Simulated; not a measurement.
**Run report: RbGdS$_{2}$, density-of-states calculation (part 2 of 3)**

RbGdS$_{2}$ (4 atoms in the cell); DFT PBEsol+U by linear response, scalar-relativistic, plane waves, PAW, spin-polarised; cutoff 420 eV, 6×6×6 k-mesh, Gaussian smearing of 0.05 eV, collinear spins. It belongs to a series of runs on one base structure; here: U by self-consistent.

Geometry of the input (Å; fractional positions):
```
2.0536  1.1857  7.6434
-2.0536  1.1857  7.6434
0.0000  -2.3713  7.6434
Rb 0.5000  0.5000  0.5000
Gd 0.0000  0.0000  0.0000
S  0.2682  0.2682  0.2682
S  0.7318  0.7318  0.7318
```

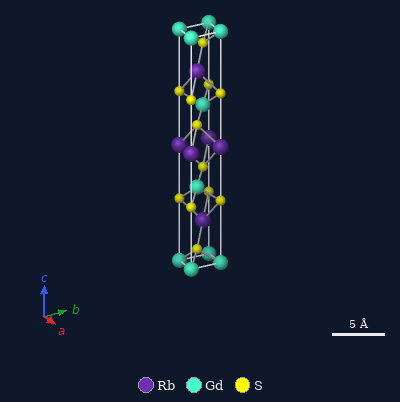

**Figure 1.** The structure as given in the input (ball-and-stick view of the cell 3 times as large as that of the calculation, set on its symmetry axes, seen slightly off an axis).

**Log, continued**
```
SCF iter   1: F=—  HF=-14222.133940 eV  |F-HF|=—  |Δ(HF+E_count)|=         —  Δρ=1.22e-3 (↑1.65e-5 ↓1.22e-3)  dr2=2.38e-3  dr2_m=3.86e-4  M=7.000 μB ∫|m|=7.158 μB  β_m=0.30  ethr=1.07e-5  ⟨swp⟩=14.9  Hψ=15770  notcnv=2
preconditioner: auto → Resta (q_TF=auto, 2.290 Å⁻¹)  ε∞=4.4  [insulator: Δε(μ)=1.902 eV  Ē_g=10.856 eV  σ=0.050 eV  W_gap=1.00  n_scr=28 (ndim 8)  ℏωp=19.9 eV  f_vac=0.036  D(μ)=0.00/eV (n_scr^D=0)  ε∞_Penn≈4.4]
spin=Collinear: Resta preconditioning applied to the charge; magnetization (m = ρ↑ − ρ↓) channel mixes plain (no charge-response kernel on spin).
SCF iter   2: F=—  HF=-14222.133432 eV  |F-HF|=—  |Δ(HF+E_count)|=   5.08e-4  Δρ=7.74e-4 (↑1.92e-4 ↓7.74e-4)  dr2=5.69e-4  dr2_m=2.33e-4  M=7.000 μB ∫|m|=7.157 μB  β_m=0.49  ethr=6.11e-6  ⟨swp⟩=2.5  Hψ=3548  notcnv=0  defer=1
iter 3 solved again at ethr=1.16e-7 eV; its pass at ethr=1.46e-6 eV (dr2=4.53e-5 eV) is discarded
SCF iter   3: F=—  HF=-14222.133392 eV  |F-HF|=—  |Δ(HF+E_count)|=   3.97e-5  Δρ=2.45e-4 (↑1.08e-4 ↓2.45e-4)  dr2=3.85e-5  dr2_m=2.62e-5  M=7.000 μB ∫|m|=7.155 μB  β_m=0.57  ethr=1.16e-7  ⟨swp⟩=4.3  Hψ=7019  notcnv=0  defer=1
eigensolver tolerance schedule: the retry pair's looser diagonalisation over-reported the residual by 0.18 of it (diagonalisation noise at 0.20 of the residual, at the tolerance the schedule requests for it); recorded, not acted on — ethr = c·dr2/N_el stays at c = 1.0e-1
SCF iter   4: F=—  HF=-14222.133386 eV  |F-HF|=—  |Δ(HF+E_count)|=   6.23e-6  Δρ=2.90e-5 (↑2.39e-5 ↓2.90e-5)  dr2=1.30e-6  dr2_m=3.27e-7  M=7.000 μB ∫|m|=7.154 μB  β_m=0.64  ethr=9.86e-8  ⟨swp⟩=3.1  Hψ=3633  notcnv=0
SCF iter   5: F=—  HF=-14222.133386 eV  |F-HF|=—  |Δ(HF+E_count)|=   5.19e-7  Δρ=9.95e-6 (↑9.95e-6 ↓8.01e-6)  dr2=2.39e-7  dr2_m=2.03e-8  M=7.000 μB ∫|m|=7.154 μB  β_m=0.82  ethr=3.33e-9  ⟨swp⟩=4.5  Hψ=4504  notcnv=0
SCF iter   6: F=—  HF=-14222.133387 eV  |F-HF|=—  |Δ(HF+E_count)|=   1.59e-7  Δρ=1.64e-6 (↑1.64e-6 ↓1.43e-6)  dr2=4.80e-9  dr2_m=6.57e-10  M=7.000 μB ∫|m|=7.154 μB  β_m=0.83  ethr=6.13e-10  ⟨swp⟩=3.1  Hψ=3600  notcnv=0
SCF iter   7: F=—  HF=-14222.133387 eV  |F-HF|=—  |Δ(HF+E_count)|=   6.10e-9  Δρ=5.08e-7 (↑3.89e-7 ↓5.08e-7)  dr2=1.03e-9  dr2_m=4.46e-11  M=7.000 μB ∫|m|=7.154 μB  β_m=0.91  ethr=1.23e-11  ⟨swp⟩=4.5  Hψ=4427  notcnv=0
SCF iter   8: F=—  HF=-14222.133387 eV  |F-HF|=—  |Δ(HF+E_count)|=  8.91e-10  Δρ=1.36e-7 (↑1.36e-7 ↓1.22e-7)  dr2=9.18e-11  dr2_m=9.25e-13  M=7.000 μB ∫|m|=7.154 μB  β_m=0.96  ethr=2.64e-12  ⟨swp⟩=3.4  Hψ=3558  notcnv=0
SCF iter   9: F=-14222.133387 eV  HF=-14222.133387 eV  |F-HF|=3.64e-12  |Δ(HF+E_count)|=  8.73e-11  Δρ=5.03e-8 (↑2.54e-8 ↓5.03e-8)  dr2=7.54e-12  dr2_m=4.53e-13  M=7.000 μB ∫|m|=7.154 μB  ethr=1.00e-12  ⟨swp⟩=2.7  Hψ=3146  notcnv=0
SCF 2 converged in 9 iterations: F = -14222.133387 eV  dr2 = 7.54e-12
[... from here on the iterations of each SCF are left out, up to the last one ...]
NSCF: frozen V_eff on 32 k-points
NSCF: frozen V_eff on 136 k-points
DFPT response loops at q = (0, 0, -0.5) (fractional): mixed as the last ones told, above
NSCF: frozen V_eff on 136 k-points
DFPT response loops at q = (0, -0.5, -0.5) (fractional): mixed as the last ones told, above
NSCF: frozen V_eff on 32 k-points
DFPT response loops at q = (0, 0, 0) (fractional): mixed as the last ones told, above
NSCF: frozen V_eff on 64 k-points
DFPT response loops at q = (-0.5, -0.5, -0.5) (fractional): mixed as the last ones told, above
LR-U cycle 2: largest |computed − input| of the U and V asked for = 0.6963 eV
LR-U cycle 3: input U_eff = [4.556] eV
preconditioner: auto → Resta (q_TF=auto, 2.290 Å⁻¹)  ε∞=4.2  [insulator: Δε(μ)=1.921 eV  Ē_g=11.086 eV  σ=0.050 eV  W_gap=1.00  n_scr=28 (ndim 8)  ℏωp=19.9 eV  f_vac=0.036  D(μ)=0.00/eV (n_scr^D=0)  ε∞_Penn≈4.2]
spin=Collinear: Resta preconditioning applied to the charge; magnetization (m = ρ↑ − ρ↓) channel mixes plain (no charge-response kernel on spin).
eigensolver tolerance schedule: the retry pair's looser diagonalisation over-reported the residual by 0.18 of it (diagonalisation noise at 0.20 of the residual, at the tolerance the schedule requests for it); recorded, not acted on — ethr = c·dr2/N_el stays at c = 1.0e-1
SCF 3 converged in 9 iterations: F = -14222.115485 eV  dr2 = 9.01e-13
NSCF: frozen V_eff on 32 k-points
NSCF: frozen V_eff on 136 k-points
DFPT response loops at q = (0, 0, -0.5) (fractional): mixed as the last ones told, above
NSCF: frozen V_eff on 136 k-points
DFPT response loops at q = (0, -0.5, -0.5) (fractional): mixed as the last ones told, above
NSCF: frozen V_eff on 32 k-points
DFPT response loops at q = (0, 0, 0) (fractional): mixed as the last ones told, above
NSCF: frozen V_eff on 64 k-points
DFPT response loops at q = (-0.5, -0.5, -0.5) (fractional): mixed as the last ones told, above
LR-U cycle 3: largest |computed − input| of the U and V asked for = 0.2181 eV
LR-U cycle 4: input U_eff = [4.338] eV
preconditioner: auto → Resta (q_TF=auto, 2.290 Å⁻¹)  ε∞=4.3  [insulator: Δε(μ)=1.914 eV  Ē_g=11.013 eV  σ=0.050 eV  W_gap=1.00  n_scr=28 (ndim 8)  ℏωp=19.9 eV  f_vac=0.036  D(μ)=0.00/eV (n_scr^D=0)  ε∞_Penn≈4.3]
spin=Collinear: Resta preconditioning applied to the charge; magnetization (m = ρ↑ − ρ↓) channel mixes plain (no charge-response kernel on spin).
eigensolver tolerance schedule calibrated: the retry pair's looser diagonalisation under-reported the residual by θ = 0.17 (0.13/decade); ethr = c·dr2/N_el runs at the constant in force after the calibration composes with the one it found (an armed cap, an earlier calibration), c = 6.3e-2
SCF 4 converged in 8 iterations: F = -14222.120845 eV  dr2 = 2.61e-12
NSCF: frozen V_eff on 32 k-points
NSCF: frozen V_eff on 136 k-points
DFPT response loops at q = (0, 0, -0.5) (fractional): mixed as the last ones told, above
NSCF: frozen V_eff on 136 k-points
DFPT response loops at q = (0, -0.5, -0.5) (fractional): mixed as the last ones told, above
NSCF: frozen V_eff on 32 k-points
DFPT response loops at q = (0, 0, 0) (fractional): mixed as the last ones told, above
NSCF: frozen V_eff on 64 k-points
DFPT response loops at q = (-0.5, -0.5, -0.5) (fractional): mixed as the last ones told, above
LR-U cycle 4: largest |computed − input| of the U and V asked for = 0.0694 eV
LR-U cycle 5: input U_eff = [4.407] eV
eigensolver tolerance schedule: the retry pair's looser diagonalisation over-reported the residual by 2473.29 of it (diagonalisation noise at 1.27 of the residual, at the tolerance the schedule requests for it); recorded, not acted on — ethr = c·dr2/N_el stays at c = 1.0e-1
preconditioner: auto → Resta (q_TF=auto, 2.290 Å⁻¹)  ε∞=4.2  [insulator: Δε(μ)=1.916 eV  Ē_g=11.037 eV  σ=0.050 eV  W_gap=1.00  n_scr=28 (ndim 8)  ℏωp=19.9 eV  f_vac=0.036  D(μ)=0.00/eV (n_scr^D=0)  ε∞_Penn≈4.2]
spin=Collinear: Resta preconditioning applied to the charge; magnetization (m = ρ↑ − ρ↓) channel mixes plain (no charge-response kernel on spin).
eigensolver tolerance schedule: the retry pair's looser diagonalisation over-reported the residual by 0.13 of it (diagonalisation noise at 0.14 of the residual, at the tolerance the schedule requests for it); recorded, not acted on — ethr = c·dr2/N_el stays at c = 1.0e-1
SCF 5 converged in 8 iterations: F = -14222.119117 eV  dr2 = 5.12e-12
NSCF: frozen V_eff on 32 k-points
NSCF: frozen V_eff on 136 k-points
DFPT response loops at q = (0, 0, -0.5) (fractional): mixed as the last ones told, above
NSCF: frozen V_eff on 136 k-points
DFPT response loops at q = (0, -0.5, -0.5) (fractional): mixed as the last ones told, above
NSCF: frozen V_eff on 32 k-points
DFPT response loops at q = (0, 0, 0) (fractional): mixed as the last ones told, above
NSCF: frozen V_eff on 64 k-points
DFPT response loops at q = (-0.5, -0.5, -0.5) (fractional): mixed as the last ones told, above
LR-U cycle 5: largest |computed − input| of the U and V asked for = 0.0220 eV
LR-U cycle 6: input U_eff = [4.385] eV
eigensolver tolerance schedule: the retry pair's looser diagonalisation over-reported the residual by 18025.87 of it (diagonalisation noise at an unbounded share of the residual, at the tolerance the schedule requests for it); recorded, not acted on — ethr = c·dr2/N_el stays at c = 1.0e-1
preconditioner: auto → Resta (q_TF=auto, 2.290 Å⁻¹)  ε∞=4.2  [insulator: Δε(μ)=1.915 eV  Ē_g=11.029 eV  σ=0.050 eV  W_gap=1.00  n_scr=28 (ndim 8)  ℏωp=19.9 eV  f_vac=0.036  D(μ)=0.00/eV (n_scr^D=0)  ε∞_Penn≈4.2]
spin=Collinear: Resta preconditioning applied to the charge; magnetization (m = ρ↑ − ρ↓) channel mixes plain (no charge-response kernel on spin).
SCF 6 converged in 8 iterations: F = -14222.119661 eV  dr2 = 2.01e-12
NSCF: frozen V_eff on 32 k-points
NSCF: frozen V_eff on 136 k-points
DFPT response loops at q = (0, 0, -0.5) (fractional): mixed as the last ones told, above
NSCF: frozen V_eff on 136 k-points
DFPT response loops at q = (0, -0.5, -0.5) (fractional): mixed as the last ones told, above
NSCF: frozen V_eff on 32 k-points
DFPT response loops at q = (0, 0, 0) (fractional): mixed as the last ones told, above
NSCF: frozen V_eff on 64 k-points
DFPT response loops at q = (-0.5, -0.5, -0.5) (fractional): mixed as the last ones told, above
LR-U cycle 6: largest |computed − input| of the U and V asked for = 0.0070 eV
LR-U result after 6 cycle(s), on the 2×2×2 q mesh at shift [0, 0, 0]:
  orbit [1]: n₀ = 7.0443, χ₀ = -0.0208 eV⁻¹, χ = -0.0191 eV⁻¹, U = 4.392 eV (written back: yes)
  q = [0.0000, 0.0000, 0.0000], weight 0.1250: sites [1] shifted on 32 pairs of k-points with 28 bands, 6 passes, the loops' stops and last bands leave some 9.7e-7 eV⁻¹ in χ
  q = [0.0000, 0.0000, -0.5000], weight 0.3750: sites [1] shifted on 68 pairs of k-points with 28 bands, 5 passes, the loops' stops and last bands leave some 1.7e-6 eV⁻¹ in χ
  q = [0.0000, -0.5000, -0.5000], weight 0.3750: sites [1] shifted on 68 pairs of k-points with 28 bands, 6 passes, the loops' stops and last bands leave some 1.0e-6 eV⁻¹ in χ
  q = [-0.5000, -0.5000, -0.5000], weight 0.1250: sites [1] shifted on 32 pairs of k-points with 28 bands, 6 passes, the loops' stops and last bands leave some 9.9e-7 eV⁻¹ in χ
iter 1 solved again at ethr=1.03e-4 eV; its pass at ethr=3.10e-3 eV (dr2=4.03e-2 eV) is discarded
SCF iter   1: F=—  HF=-14222.129930 eV  |F-HF|=—  |Δ(HF+E_count)|=         —  Δρ=2.39e-3 (↑1.97e-3 ↓2.39e-3)  dr2=4.05e-2  dr2_m=3.49e-4  M=7.000 μB ∫|m|=7.170 μB  β_m=0.30  ethr=1.03e-4  ⟨swp⟩=1.6  Hψ=10312  notcnv=0
preconditioner: auto → Resta (q_TF=auto, 2.290 Å⁻¹)  ε∞=4.3  [insulator: Δε(μ)=1.810 eV  Ē_g=10.982 eV  σ=0.050 eV  W_gap=1.00  n_scr=28 (ndim 8)  ℏωp=19.9 eV  f_vac=0.039  D(μ)=0.00/eV (n_scr^D=0)  ε∞_Penn≈4.3]
spin=Collinear: Resta preconditioning applied to the charge; magnetization (m = ρ↑ − ρ↓) channel mixes plain (no charge-response kernel on spin).
SCF iter   2: F=—  HF=-14222.122320 eV  |F-HF|=—  |Δ(HF+E_count)|=   7.61e-3  Δρ=1.37e-3 (↑1.12e-3 ↓1.37e-3)  dr2=1.17e-2  dr2_m=1.95e-4  M=7.000 μB ∫|m|=7.168 μB  β_m=0.47  ethr=1.03e-4  ⟨swp⟩=2.1  Hψ=2324  notcnv=0
SCF iter   3: F=—  HF=-14222.119456 eV  |F-HF|=—  |Δ(HF+E_count)|=   2.86e-3  Δρ=3.57e-4 (↑2.93e-4 ↓3.57e-4)  dr2=4.24e-4  dr2_m=8.61e-6  M=7.000 μB ∫|m|=7.165 μB  β_m=0.52  ethr=3.00e-5  ⟨swp⟩=2.0  Hψ=2847  notcnv=0
SCF iter   4: F=—  HF=-14222.119460 eV  |F-HF|=—  |Δ(HF+E_count)|=   4.10e-6  Δρ=1.54e-4 (↑1.50e-4 ↓1.54e-4)  dr2=9.59e-5  dr2_m=1.20e-6  M=7.000 μB ∫|m|=7.164 μB  β_m=0.68  ethr=1.09e-6  ⟨swp⟩=2.6  Hψ=2630  notcnv=0
SCF iter   5: F=—  HF=-14222.119483 eV  |F-HF|=—  |Δ(HF+E_count)|=   2.31e-5  Δρ=2.78e-5 (↑2.53e-5 ↓2.78e-5)  dr2=3.52e-6  dr2_m=8.54e-8  M=7.000 μB ∫|m|=7.164 μB  β_m=0.84  ethr=2.46e-7  ⟨swp⟩=2.4  Hψ=2660  notcnv=0
SCF iter   6: F=—  HF=-14222.119488 eV  |F-HF|=—  |Δ(HF+E_count)|=   4.74e-6  Δρ=7.71e-6 (↑7.60e-6 ↓7.71e-6)  dr2=3.29e-7  dr2_m=1.29e-9  M=7.000 μB ∫|m|=7.164 μB  β_m=0.92  ethr=9.02e-9  ⟨swp⟩=2.0  Hψ=2686  notcnv=0
SCF iter   7: F=-14222.119488 eV  HF=-14222.119488 eV  |F-HF|=3.41e-8  |Δ(HF+E_count)|=   6.21e-7  Δρ=1.74e-6 (↑1.74e-6 ↓1.74e-6)  dr2=2.16e-8  dr2_m=2.56e-10  M=7.000 μB ∫|m|=7.164 μB  ethr=2.56e-10  ⟨swp⟩=11.5  Hψ=13678  notcnv=0
SCF 7 converged in 7 iterations: F = -14222.119488 eV  dr2 = 2.16e-8
SCF converged after 7 iterations
Magnetization: 7.0000 μB (23.0000 up, 16.0000 down)
Absolute magnetization: 7.1635 μB (∫|ρ↑−ρ↓|, with the PAW one-centre terms)
Spin contamination: 0.0108 ħ² per cell (⟨S²⟩ above its minimum at these occupations)
Per-site moments (μB) at R_I (Å): [(-0.00134700707645671, 1.3707036558852823), (6.974043677093498, 1.156112098716947), (-0.03387117831445354, 1.1561120987169475), (-0.033871178314454214, 1.156112098716947)]
Free energy (F): -14222.119488 eV
Harris-Foulkes:  -14222.119488 eV  (|F-HF|=3.41e-8)
Internal energy: -14222.119488 eV  (E = F + TS)
E sigma→0 (E₀):  -14222.119488 eV
Fermi energy:    7.335907 eV
--- Per-component energies (eV) ---
  E_band       = -173.306664
  E_kinetic    = 810.589016
  E_local      = -3656.985362  (includes V_loc(G=0)·N_el)
  E_nonlocal   = 521.073667
  E_hartree    = 1442.799157
  E_xc         = -555.217383
  E_vxc        = -566.070699  (∫ρ·V_xc dr)
  E_hubbard    = 0.109010  (on-site DFT+U / exact-exchange correction)
  E_vhub       = -15.250711  (the Hubbard potential's part of the band-sum identity)
  E_paw        = -10083.350906  (= ΣΔE_a)
  E_vpaw       = -152.264290  (= ΣTr[D̂ρ^β])
  E_aug_tail   = 0.000002  (compensation charges beyond the density's cutoff)
  E_ewald      = -2702.045430
  E_core_change = 0.908740  (= ΣΔE_core)
  E_smearing   = -0.000000  (= −TS)
  E_closure    = 0.000000  (closes the sum)
  Σ components = -14222.119488   (vs F -14222.119488, Δ=0.00e0)
--- Forces (eV/Å), atoms counted from 1 ---
  atom   1  Rb    -0.00000000     0.00000000     0.00000000
  atom   2  Gd     0.00000000     0.00000000    -0.00000000
  atom   3  S      0.00000000    -0.00000000     0.16545501
  atom   4  S     -0.00000000     0.00000000    -0.16545501
  max |Σ_I F_I| component: 2.31e-18 eV/Å
--- Stress (GPa, compression-positive) ---
       -1.603849       0.000000      -0.000000
        0.000000      -1.603849       0.000000
       -0.000000       0.000000      -1.605715
  P = ⅓ Tr σ = -1.6045 GPa (-16.045 kbar)
--- Band table (eV; the first three rows and the last of 64) ---
  k-point 0 ↑: bands = ["-37.7806", "-19.4182", "-15.2160", "-15.0552", "-15.0552", "-4.9304", "-4.6477", "-3.3763", "-3.3763", "-2.9839", "0.3274", "0.3274", "0.3389", "0.3634", "0.3634", "0.3838", "0.4052", "3.4230", "4.5836", "4.5836", "6.1389", "6.3784", "6.3784", "9.4470", "9.4470", "9.5277", "9.7424", "11.5978"]
  k-point 1 ↑: bands = ["-37.7787", "-19.4074", "-15.2035", "-15.1087", "-15.0661", "-4.8087", "-4.5948", "-3.4656", "-3.4076", "-3.0813", "0.3355", "0.3356", "0.3447", "0.3545", "0.3625", "0.3794", "0.3925", "3.7259", "4.4321", "4.6972", "5.3940", "6.0668", "6.1248", "9.2328", "9.9611", "9.9678", "10.5373", "11.3246"]
  k-point 2 ↑: bands = ["-37.7748", "-19.3857", "-15.2151", "-15.1760", "-15.0877", "-4.6869", "-4.4049", "-3.5803", "-3.4692", "-3.2617", "0.3367", "0.3493", "0.3510", "0.3586", "0.3654", "0.3738", "0.3826", "3.8222", "4.2485", "4.7758", "4.8483", "5.6953", "5.7691", "8.8504", "10.7449", "10.7785", "10.8704", "11.7500"]
  k-point 31 ↓: bands = ["-34.7156", "-19.4193", "-13.0361", "-12.8123", "-12.8123", "-5.1789", "-4.1311", "-3.3771", "-3.3771", "-3.1964", "3.9747", "4.7655", "4.7655", "5.1427", "6.0684", "6.0684", "9.7586", "9.9515", "9.9515", "9.9976", "10.0484", "10.1282", "10.1282", "10.1814", "10.1814", "10.2764", "10.8461", "11.7132"]
Occupation matrices written to [file]
--- Löwdin populations: 4 sites ---
  site symbol       q [e]    m [muB]
     0     Rb      8.2487    -0.0015
     1     Gd     17.3723     7.0744
     2      S      6.6255    -0.0395
     3      S      6.6255    -0.0395
  spilling = 0.003282 (of n_electrons = 39.000000)
--- Occupation matrices: 1 shell (run DFT+U table (all-electron-ortho-atomic); ε = 1.46e-4) ---
  Gd1 f_4F: site group D3d (-3m)
  Gd1 f_4F up     Tr n = 6.9970  λ = 0.999 0.999 0.999 1.000 1.000 1.000 1.000  [2× z(x2-y2) 0.40 (T1u 1.00) Eu(1.00) | y(3x2-y2) 0.60 (T1u 1.00) A2u(1.00) | 4× x(x2-3y2) 0.25 (T2u 0.75) Eu(0.50)]
  Gd1 f_4F dn     Tr n = 0.0472  λ = 0.000 0.003 0.003 0.004 0.011 0.011 0.015  [z3 0.59 (A2u 1.00) A2u(1.00) | 2× xz2 0.44 (T2u 1.00) Eu(1.00) | x(x2-3y2) 1.00 (T2u 1.00) A1u(1.00) | 2× z(x2-y2) 0.44 (T1u 1.00) Eu(1.00) | y(3x2-y2) 0.59 (T1u 1.00) A2u(1.00)]
  Tr n, λ and their labels are of the run-group-symmetrised matrices; stabiliser: 12 of 24 elements of G0×{1,Θ} (closed), max defect 3.5e-15 at τ = 3.1e-5
```

**File populations.tsv**
```
# site	symbol	l	j	q_up	q_dn
# orbitals = lowdin
# n_electrons = 39.000000
# spilling = 0.003282
# projection_atom_Rb: [Ar 3d10] 4s2 4p6 5s1
# projection_atom_Gd: [Kr 4d10] 4f7 5s2 5p6 5d1 6s2
# projection_atom_S: [Ne] 3s2 3p4
0	Rb	0_4S	-	0.983278	0.983161
0	Rb	0_5S	-	0.151954	0.153444
0	Rb	1_4P	-	2.988349	2.988518
1	Gd	0_5S	-	0.988953	0.990960
1	Gd	0_6S	-	0.242758	0.228489
1	Gd	1_5P	-	2.996043	2.993790
1	Gd	2_5D	-	0.998051	0.879725
1	Gd	3_4F	-	6.997559	0.055978
2	S	0_3S	-	0.859138	0.859680
2	S	1_3P	-	2.433866	2.472812
3	S	0_3S	-	0.859138	0.859680
3	S	1_3P	-	2.433866	2.472812
```

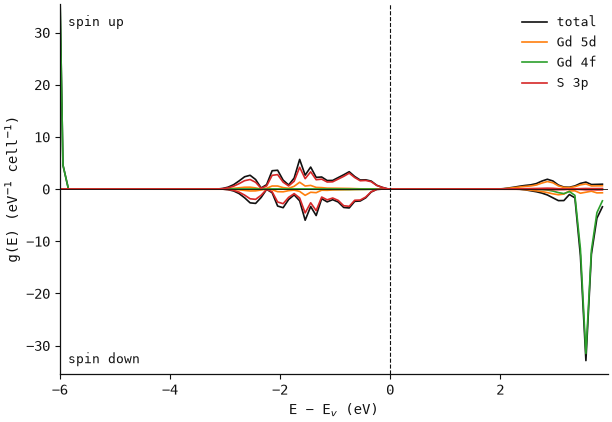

**Figure 2.** Density of states (projected on Löwdin-orthogonalised atomic shells), with energies from the valence-band top. There is a gap of 1.92 eV on the k-point mesh.

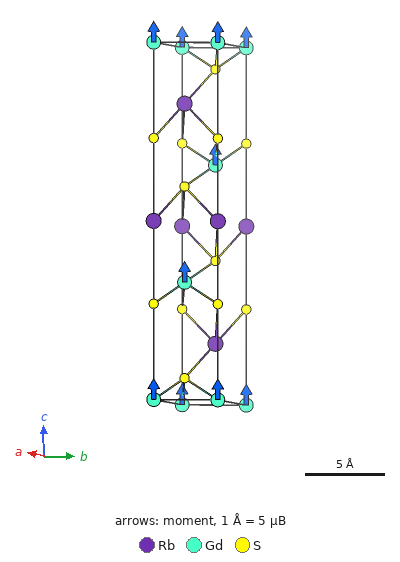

**Figure 3.** Magnetic moments of the sites as blue arrows (ball-and-stick view of the cell 3 times as large as that of the calculation, set on its symmetry axes, seen at an oblique angle); small moments hardly show. The run is collinear, so the axis drawn is arbitrary. Site moments: Gd2 (6.97 μB). They are counted near the atoms and needn't add up to the moment of the cell. Atoms are counted from 1 in the order of the input.

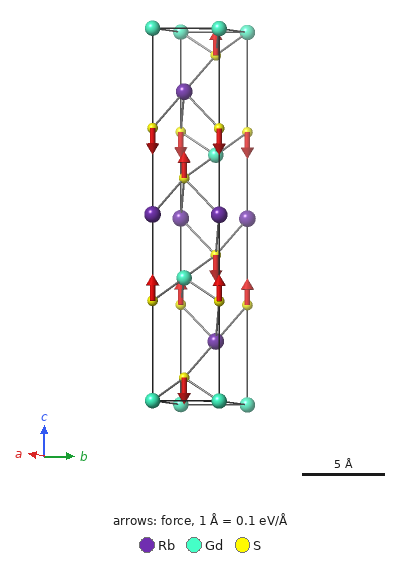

**Figure 4.** Forces on the atoms as red arrows (ball-and-stick view of the cell 3 times as large as that of the calculation, set on its symmetry axes, seen at an oblique angle). The largest act on S3, S4 (0.17 eV/Å). Atoms are counted from 1 in the order of the input and aren't labelled in the picture. The geometry is not a stationary point of this energy.

Cost: the run behind this (4 atoms in its input) needed 6.2 min of wall time on 4 threads of Arm Neoverse V1, with a peak memory of 1.2 GiB. The command was `dft run input.yaml --threads 4 --pin off --max-ram 6144MiB --backend cpu --events-out ev --progress --plain --runs-dir out`. The host was shared, so the time is rough. The program was a development build.
